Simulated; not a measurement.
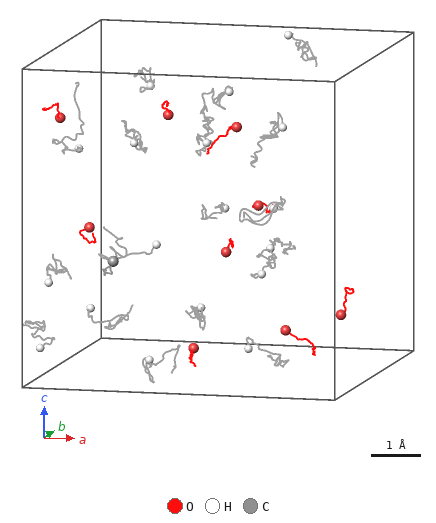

Molecular dynamics of a periodic cell with 8 H2O + 1 H2CO at 0.961 g/cm³, 150 fs long. Lines trace each atom's path, in the colour of its element; spheres stand at the starting positions. Seen slightly off an axis in the simulation cell.

All numbers below come from an electronic-structure code, DFT PBE-D3(BJ), scalar-relativistic, plane waves, PAW. Set-up: plane-wave cutoff 420 eV; k-point mesh 1 × 1 × 1; Fermi-Dirac smearing 0.05 eV; low-accuracy preset; Langevin thermostat (NVT); set temperature 500 K; time step 0.5 fs; friction 0.02 per fs.

Question: How do the atoms move?

Answer: Root-mean-square distances from the starting positions over the second half, with the common drift of all atoms taken out: H 0.62 Å, O 0.50 Å, C 0.37 Å. The heavy atoms stay within a fraction of a molecule's size of their starting places; so short a run doesn't tell a liquid from a solid. Over the second half the temperature averages 450 K (spread ±59 K). The potential energy still changes at the end, so equilibrium isn't shown. The potential energy in the second half lies on average 48.4 meV per atom above the first frame.

Limits of the set-up: the program's low-accuracy preset was used; the periodic images lie only 6.7 Å apart, so the values are limited by the cell's size.

The run took 6.3 min on 1 thread of Arm Neoverse V2 (shared host), peak memory 0.35 GiB.
